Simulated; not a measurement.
Mn (Im-3m, No. 229): the input geometry of a calculation; the starting structure was generated, so it need not be a known form of this composition.

```
Mn
1.0
     2.79503    0.00000    0.00000
     0.00000    2.79503    0.00000
     0.00000    0.00000    2.79503
Mn
2
Direct
  0.00000 0.00000 0.00000
  0.50000 0.50000 0.50000
```

What will a HAADF-like image along [111] show? Simulation: incoherent imaging, intensity Z^1.7 per atom, probe width 1.30 Å, thin sample. The display is stretched by a gamma of 0.8; percentages refer to the linear signal. A slight drift was added.

Answer. The columns repeat on a hexagonal net with a repeat of 2.28 Å (plane group p6mm). All columns are alike (Mn). The shortest distance between visible columns is 2.28 Å in projection. Along the beam the structure repeats every 2.42 Å (by the cell; the image doesn't show it).

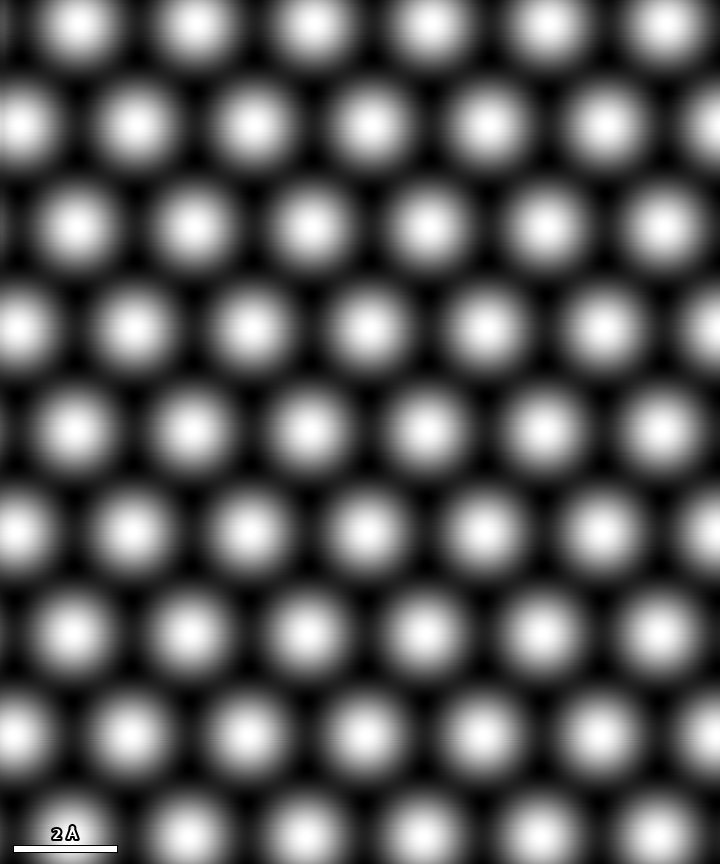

The simulated image.

Run time: the run behind this needed 27 s on one thread of Intel Xeon Platinum 8259CL (Skylake/Cascade Lake). The host was shared, so the time is rough. The program was a development build.
